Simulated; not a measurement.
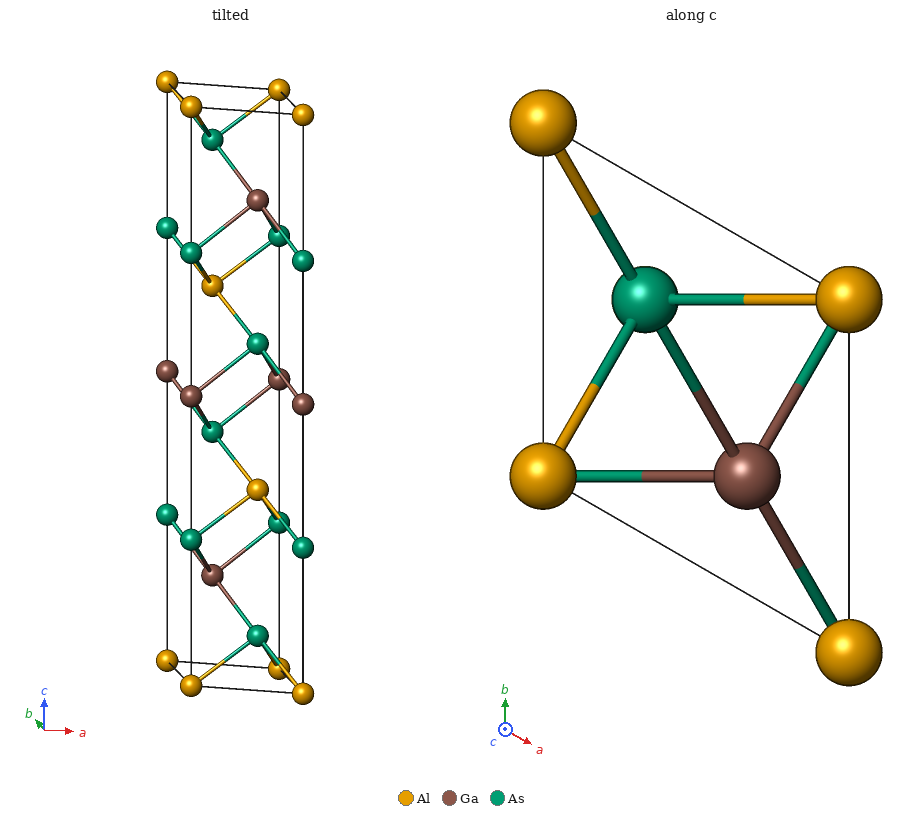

View slightly off an axis and along the c axis, drawn as a ball-and-stick model. Thin lines show the conventional unit cell, with boundary atoms drawn in all their periodic places.

AlGaAs₂, space group R-3m (No. 166), a = 3.717 Å, b = 3.717 Å, c = 18.707 Å, α = 90.00°, β = 90.00°, γ = 120.00°. Provenance: a structure type filled with these elements by a generator (whether the compound takes this form wasn't checked). Earlier steps of the study may have refined or changed the cell and positions. It went into a calculation with the program.

This one geometry was computed with an electronic-structure code (DFT, plane waves, PAW) at three levels of theory: PBE, PBE with spin-orbit coupling and r2SCAN. It was relaxed beforehand with r2SCAN.

Which level gives the highest pressure at this volume, and what does that say about its equilibrium volume?

Answer. Highest: PBE (2.4 GPa) and PBE with spin-orbit coupling (2.4 GPa), which points to the largest equilibrium volume. Lowest, with the smallest volume: r2SCAN (0.0 GPa). Levels within 0.5 GPa of each other can't be told apart.

How does the band gap change with the level of theory?

Answer. All levels give a metal.

Collect the results in a table.

Answer.
| level | cutoff (eV) | k-mesh of the run's cell | gap (eV) | pressure (GPa) |
| --- | --- | --- | --- | --- |
| PBE | 420 | 8×8×8 | metal | 2.4 |
| PBE with spin-orbit coupling | 420 | 8×8×8 | metal | 2.4 |
| r2SCAN | 500 | 8×8×8 | metal | 0.0 |

Gaps are taken on the k-mesh or band path of each run.

Run times: 3 timed runs behind this (inputs of 4 atoms) took 5.6 to 28 s of wall time each, on 2 threads of Arm Neoverse V2. Of these: PBE band structure, 5.6 s; r2SCAN single point, 9.2 s. Launch command: `dft run input.yaml --threads 2 --pin off --max-ram 2211MiB --backend cpu --events-out ev --progress --plain --runs-dir out`. The times give a sense of scale, and aren't a controlled comparison. The hosts were shared, and the program was a development build.
